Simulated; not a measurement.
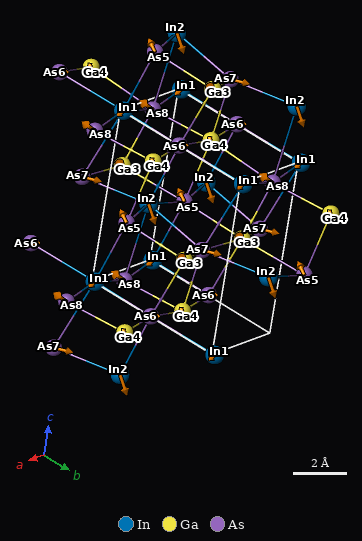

This is a relaxation of crystalline InGaAs2 (built on the LiScO2-141 type type). The starting structure is drawn; orange arrows show the displacements (the part carried along by the change of the cell is left out), magnified 3 times.

A ball-and-stick model of the cell of the calculation, reduced to other axes, seen slightly off an axis. Lengths and directions refer to the drawn axes.

Case: shaken.

All numbers below come from DFT, PBEsol, plane waves, PAW.

Input file:
```yaml
crystal:
  lattice:
    - [-2.7600969312, 2.7469430737, 5.4914143494]
    - [2.7591543752, -2.7080711563, 5.4714240973]
    - [2.7651543019, 2.713128527, -5.4718973406]
  atoms:
    - { symbol: In, position: [-0.0186743327, -0.0139778121, -0.0329918673] }
    - { symbol: In, position: [0.7682722217, 0.2890393755, 0.5336138563] }
    - { symbol: Ga, position: [0.2672086351, 0.7094139725, 0.4849944737] }
    - { symbol: Ga, position: [0.4761860371, 0.4675530088, -0.0318780264] }
    - { symbol: As, position: [0.2602573228, 0.2023438132, -0.0357107253] }
    - { symbol: As, position: [-0.010703155, 0.5146890559, 0.5039434069] }
    - { symbol: As, position: [0.7304061994, 0.7571881946, 0.0474540967] }
    - { symbol: As, position: [0.4158779445, 0.9285077496, 0.4124462904] }
kpoints:
  mp_grid: { grid: [4, 4, 4] }
hamiltonian:
  xc: pbesol
scf:
  occupations: { method: fermi_dirac, width: 0.05 }
relax:
  f_tol: 0.01
  cell: {}
  max_steps: 120
```

Command:
```bash
dft run input.yaml --threads 4 --pin off --max-ram 4608MiB --backend cpu --events-out ev --progress --plain --runs-dir out
```

### Describe the change and its energy.

The energy falls by 0.479 eV per cell of the calculation in 5 accepted moves (7 points after the start). Largest force component: 1.2 eV/Å at the start, 0.0017 eV/Å at the end. The pressure goes from 1.83 to 0.00 GPa. The line search rejected the trial step at point 3 of the run, counted from 0. At 1 point the geometry stayed and the basis and grid were re-selected for the new cell (energy shift of 0.3 meV per cell of the calculation at most each time). The atom that moves furthest relative to the cell is In2 (0.31 Å along [−2 1 −3]). Largest moves by element: In 0.31 Å, As 0.30 Å, Ga 0.21 Å. Cell: a 5.460 → 5.470 Å (+0.2 %), b 5.524 → 5.471 Å (−1.0 %), c 6.699 → 6.771 Å (+1.1 %), α 114.3° → 113.8°, β 113.6° → 113.8°. Volume +0.6 %. Among the contacts that change: In2–As6 2.613 → 2.959 Å, In2–As8 3.280 → 2.960 Å, In1–As5 2.742 → 2.960 Å, In1–As8 2.931 → 2.741 Å. Among the angles between lasting bonds that change: As6–Ga3–As8 165.9° → 179.8°, In1–As7–Ga4 166.4° → 179.9°, In1–As8–Ga3 107.1° → 93.9°. The space group (tolerance 0.01 Å) goes from P1 (No. 1) to I4_1/amd (No. 141). The run took 59 s on 4 threads of AMD EPYC 7B13 (Zen 3), on a shared host, peak memory 0.82 GiB.
